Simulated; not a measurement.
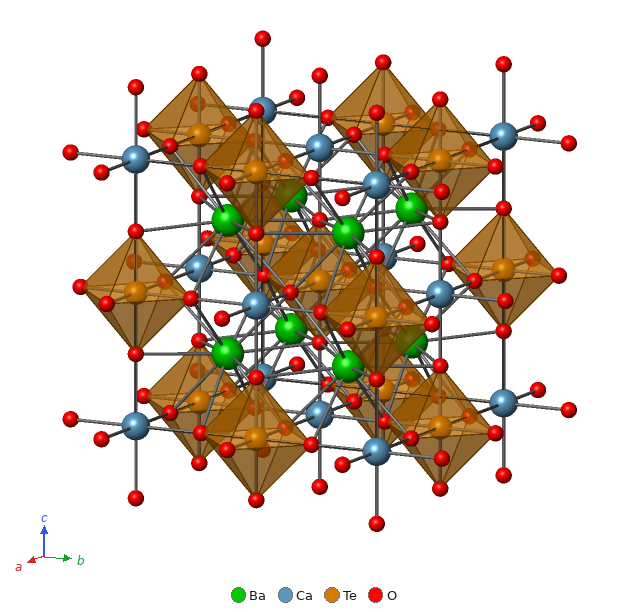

View slightly off an axis, drawn as a polyhedral model. The edges of the conventional unit cell are marked. Some neighbours outside the box are added.

Ba2CaTeO6, double perovskite (elpasolite, K₂NaAlF₆ type), space group Fm-3m (No. 225), a = 8.409 Å, b = 8.409 Å, c = 8.409 Å, α = 90.00°, β = 90.00°, γ = 90.00°. It derives from a structure type filled with these elements by a generator (whether the compound takes this form wasn't checked). Earlier steps of the study may have refined or changed the cell and positions. It went into a calculation with the program.

This one geometry was computed with an electronic-structure code (DFT, plane waves, PAW) at six levels of theory: PBE with spin-orbit coupling, PBE0, r2SCAN, LDA, r2SCANh and dielectric-dependent PBE0 (fraction 1/eps_inf of PBE). It was relaxed beforehand with r2SCAN.

### Which level gives the highest pressure at this volume, and what does that say about its equilibrium volume?

Highest: PBE with spin-orbit coupling (3.9 GPa), which points to the largest equilibrium volume. Lowest, with the smallest volume: LDA (-5.0 GPa). Levels within 0.5 GPa of each other can't be told apart.

### How does the band gap change with the level of theory?

LDA: a gap of 3.31 eV, direct; PBE with spin-orbit coupling: a gap of 3.50 eV, direct; r2SCAN: a gap of 4.17 eV, direct; r2SCANh: a gap of 5.07 eV, direct; PBE0: a gap of 5.97 eV, direct; dielectric-dependent PBE0 (fraction 1/eps_inf of PBE): a gap of 6.00 eV, direct.

### Collect the results in a table.

| level | cutoff (eV) | k-mesh of the run's cell | gap (eV) | pressure (GPa) |
| --- | --- | --- | --- | --- |
| PBE with spin-orbit coupling | 420 | 6×6×6 | 3.50 | 3.9 |
| PBE0 | 420 | 4×4×4 | 5.97 | -1.0 |
| r2SCAN | 500 | 6×6×6 | 4.17 | 0.0 |
| LDA | 420 | 6×6×6 | 3.31 | -5.0 |
| r2SCANh | 500 | 4×4×4 | 5.07 | -1.3 |
| dielectric-dependent PBE0 (fraction 1/eps_inf of PBE) | 420 | 4×4×4 | 6.00 | -1.1 |

Gaps are taken on the k-mesh or band path of each run.

Timing: 6 timed runs behind this (inputs of 10 atoms) took 2.5 s to 1.9 min of wall time each (median 55 s), on 4 threads of Arm Neoverse V2. Among them: LDA single point, 2.5 s; r2SCAN single point, 4.9 s; PBE0 single point, 87 s; r2SCANh single point, 1.9 min. Launch command: `dft run input.yaml --threads 4 --pin off --max-ram 7372MiB --backend cpu --events-out ev --progress --plain --runs-dir out`. This isn't a like-for-like benchmark. The hosts were shared, and the program was a development build.
